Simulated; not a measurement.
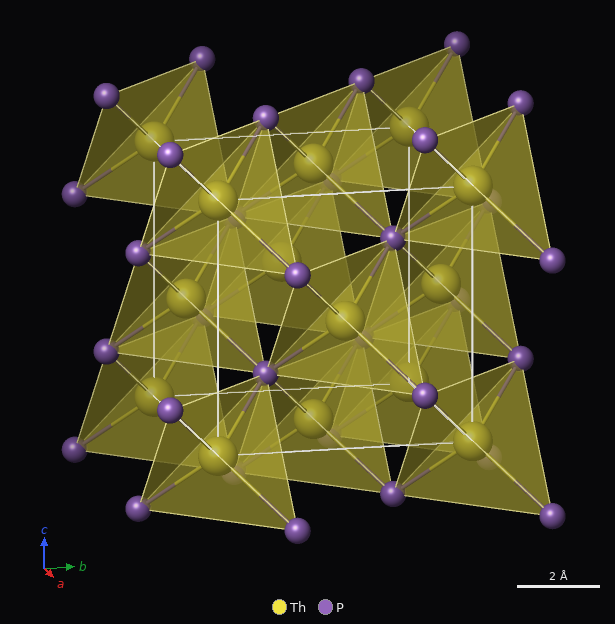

The crystal in a polyhedral representation, seen slightly off an axis. The parallelepiped is the conventional unit cell. Some atoms of the next cells are drawn as well.

ThP, zinc blende (sphalerite type), space group F-43m (No. 216), a = 6.438 Å, b = 6.438 Å, c = 6.438 Å, α = 90.00°, β = 90.00°, γ = 90.00°. Starting structure: a structure type filled with these elements by a generator (whether the compound takes this form wasn't checked). Earlier steps of the study may have refined or changed the cell and positions. A calculation with the program used it as input.

This one geometry was computed with an electronic-structure code (DFT, plane waves, PAW) at five levels of theory: r2SCAN, PBE, LDA, PBEsol and PBE with spin-orbit coupling.

Q: Which level gives the highest pressure at this volume, and what does that say about its equilibrium volume?

A: Highest: r2SCAN (0.3 GPa), PBE (0.0 GPa) and PBE with spin-orbit coupling (-0.2 GPa), which points to the largest equilibrium volume. Lowest, with the smallest volume: LDA (-3.2 GPa). Levels within 0.5 GPa of each other can't be told apart.

Q: How does the band gap change with the level of theory?

A: All levels give a metal.

Q: Collect the results in a table.

A:
| level | cutoff (eV) | k-mesh of the run's cell | gap (eV) | pressure (GPa) |
| --- | --- | --- | --- | --- |
| r2SCAN | 500 | 10×10×10 | metal | 0.3 |
| PBE | 420 | 10×10×10 | metal | 0.0 |
| LDA | 420 | 10×10×10 | metal | -3.2 |
| PBEsol | 420 | 10×10×10 | metal | -2.1 |
| PBE with spin-orbit coupling | 420 | 10×10×10 | metal | -0.2 |

Gaps are taken on the k-mesh, the band path or extra points of each run.

Wall time of the runs with 2 atoms in the input: PBE single point, 2.5 s; LDA single point, 3.3 s; PBEsol single point, 3.4 s; r2SCAN single point, 9.8 s; PBE single point with spin-orbit coupling, 19 s. They ran on 2 threads of Arm Neoverse V1. Launch command: `dft run input.yaml --threads 2 --pin off --max-ram 3072MiB --backend cpu --events-out ev --progress --plain --runs-dir out`. This isn't a like-for-like benchmark. The hosts were shared with other jobs. The program was a development build.
